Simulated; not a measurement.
System: YSb.

Method: relaxed lattice of one prototype by several density functionals, zero stress, symmetry kept, spin-unpolarised plane waves.

```tsv
setting	value
prototype	zincblende
atoms in cell	2
periodic directions	3
```

What does the calculation give for the volume per atom by functional? The cases: PBEsol; r2SCAN; HSE06; PBE; LDA.

The least value, 39.170 Å³, is that of LDA, and the largest, 42.020 Å³, that of PBE.

```
functional  volume per atom (Å³)  lattice constant a (Å)
    PBEsol                40.381                   6.862
    r2SCAN                41.719                   6.937
     HSE06                41.719                   6.937
       PBE                42.020                   6.953
       LDA                39.170                   6.792
```

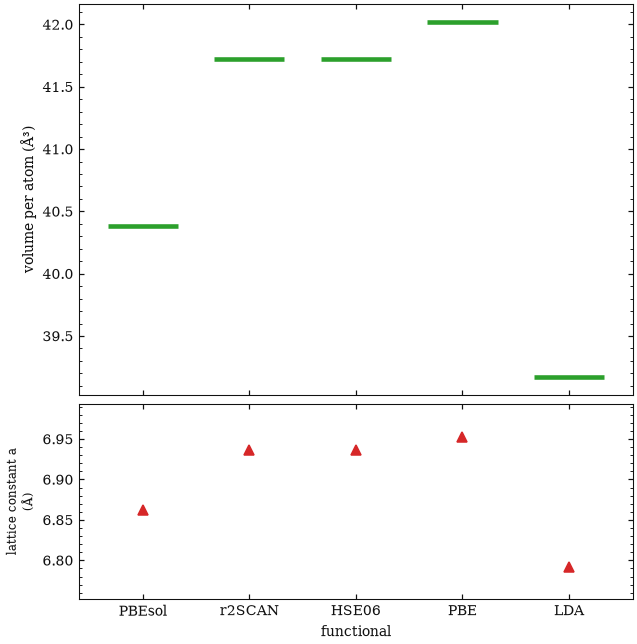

Run times: 5 timed runs behind this (inputs of 2 atoms) needed 5.6 to 29 s of wall time each (median 6.6 s), on 2 threads of Arm Neoverse V1. The hosts were shared, so the times are rough. The program was a development build.
